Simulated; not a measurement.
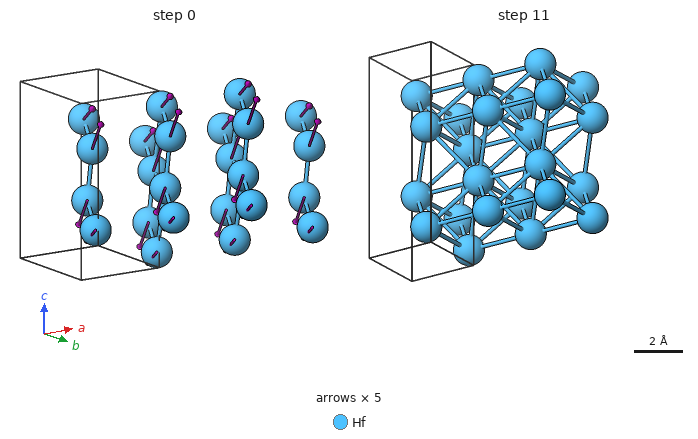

The structure of a crystal of Hf (built on the iodine_64 type) (coarse preliminary run) before (left) and after (right) a relaxation, at one scale. The purple arrows give the displacements (the part carried along by the change of the cell is left out), 5 times their true length.

Style: ball-and-stick. Shown: the cell of the calculation, repeated 3 × 2 × 1 with one cell outlined, from a free direction.

Case: iodine type (Cmce, No. 64).

Level of theory: DFT PBE, scalar-relativistic, plane waves, PAW. (plane-wave cutoff 420 eV; k-point mesh 6 × 6 × 2; occupations gaussian; smearing width 0.1 eV; no spin polarisation; cell and atoms relaxed; force threshold 0.04 eV/Å; at most 70 steps)

Describe what moved and what it gained.

Answer. Over 9 accepted moves (11 points after the start) the energy falls by 5.307 eV per cell of the calculation. Largest force component: 5.4 eV/Å at the start, 0.00068 eV/Å at the end. The pressure goes from 7.07 to −0.02 GPa. At 2 points the geometry stayed and the basis and grid were re-selected for the new cell (energy shift of 10.5 meV per cell of the calculation at most each time). The largest moves relative to the cell, 0.45 Å, are those of Hf atoms. The volume changes by −3.1 %, with a = b 3.561 → 3.155 Å (−11.4 %), c 8.009 → 9.095 Å (+13.6 %), γ 66.9° → 89.9°. Near-neighbour distances that change, for instance: Hf–Hf 2.214 → 3.184 Å, Hf–Hf 3.656 → 3.186 Å, Hf–Hf 3.599 → 3.186 Å, Hf–Hf 3.561 → 3.155 Å. Bond angles that change, for instance: Hf–Hf–Hf 105.2° → 91.1°, Hf–Hf–Hf 167.0° → 180.0°, Hf–Hf–Hf 169.5° → 180.0°. The space group (tolerance 0.01 Å) goes from Cmce (No. 64) to I4/mmm (No. 139).

Limits of the set-up: the k-point mesh may be coarse for a cell with partly filled bands.

Time and hardware: the PBE cell relaxation behind this (4 atoms in its input) took 99 s of wall time on one thread (processor not recorded). The program was a development build.
